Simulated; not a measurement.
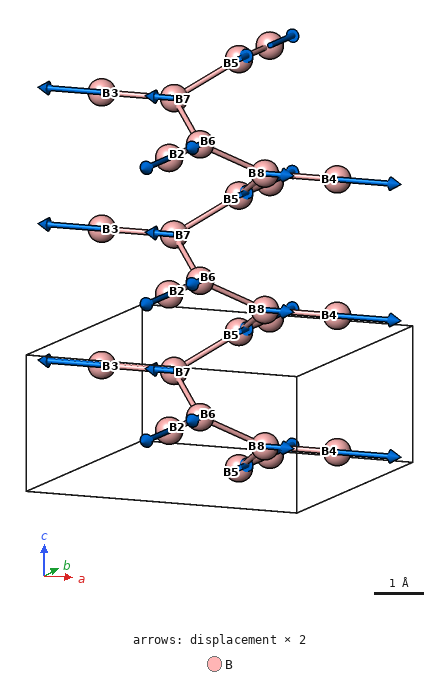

This is a relaxation of crystalline B (a generated structure, set up in P4_322) (coarse preliminary run). The starting structure is drawn; blue arrows show the displacements (the part carried along by the change of the cell is left out), magnified 2 times.

A ball-and-stick model of the cell of the calculation, repeated 1 × 1 × 3 with one cell outlined, seen slightly off an axis.

These are results of DFT PBE, scalar-relativistic, plane waves, PAW, not measurements. (plane-wave cutoff 420 eV; k-point mesh 4 × 4 × 6; occupations gaussian; smearing width 0.1 eV; no spin polarisation; cell and atoms relaxed; force threshold 0.04 eV/Å; at most 70 steps)

Question: What happened in the run?

Answer: Over 10 accepted moves (11 points after the start) the energy falls by 696 meV per atom. The largest force component goes from 1.2 to 0.0018 eV/Å. The pressure goes from 14.23 to −0.15 GPa. At 1 point the geometry stayed and the basis and grid were re-selected for the new cell (energy shift of 1.3 meV per atom at most each time). The largest moves relative to the cell, 0.72 Å, are those of B atoms. The volume changes by −29.2 %, with a = b 6.036 → 5.027 Å (−16.7 %), c 2.848 → 2.906 Å (+2.1 %). Some distances before and after: B–B 2.788 → 1.729 Å, B–B 1.600 → 1.820 Å, B–B 1.613 → 1.731 Å, B–B 1.626 → 1.656 Å. Among the angles between lasting bonds that change: B–B–B 118.8° → 61.3°, B–B–B 101.4° → 99.2°. The space group stays P4_322 (No. 95). The run took 70 s on 1 thread of Arm Neoverse V1, on a shared host, peak memory 0.32 GiB.
